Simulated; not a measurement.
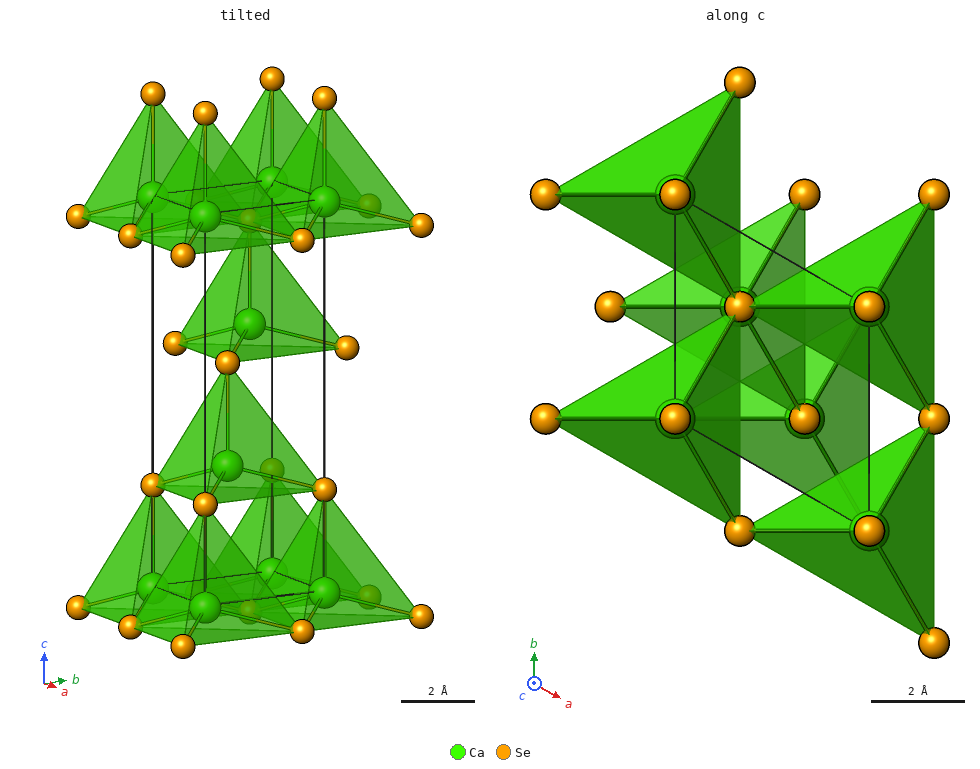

Shown here is a polyhedral view of the crystal, taken slightly off an axis and along the c axis. The conventional unit cell is drawn as a box. A few atoms beyond the faces are included.

CaSe, space group R3m (No. 160), a = 4.824 Å, b = 4.824 Å, c = 10.804 Å, α = 90.00°, β = 90.00°, γ = 120.00°. Its origin is a structure type filled with these elements by a generator (whether the compound takes this form wasn't checked). The cell was then strained or its atoms displaced on purpose. The program was used for an electronic-structure calculation on it.

This one geometry was computed with an electronic-structure code (DFT, plane waves, PAW) at three levels of theory: HSE06, r2SCAN and PBE. It was relaxed with r2SCAN and then strained.

### How does the band gap change with the level of theory?

PBE: a gap of 2.92 eV, direct; r2SCAN: a gap of 3.39 eV, direct; HSE06: a gap of 3.76 eV, direct.

### Collect the results in a table.

| level | cutoff (eV) | k-mesh of the run's cell | gap (eV) | pressure (GPa) |
| --- | --- | --- | --- | --- |
| HSE06 | 420 | 4×4×4 | 3.76 | -0.9 |
| r2SCAN | 500 | 6×6×6 | 3.39 | -1.2 |
| PBE | 420 | 6×6×6 | 2.92 | -0.7 |

Gaps are taken on the k-mesh, the band path or extra points of each run.

Wall-clock times with 2 atoms in the input: PBE single point, 1.4 s; r2SCAN single point, 3.6 s; HSE06 single point, 19 s. They ran on 4 threads of Arm Neoverse V1. The times give a sense of scale, and aren't a controlled comparison. The hosts were shared, and the program was a development build.
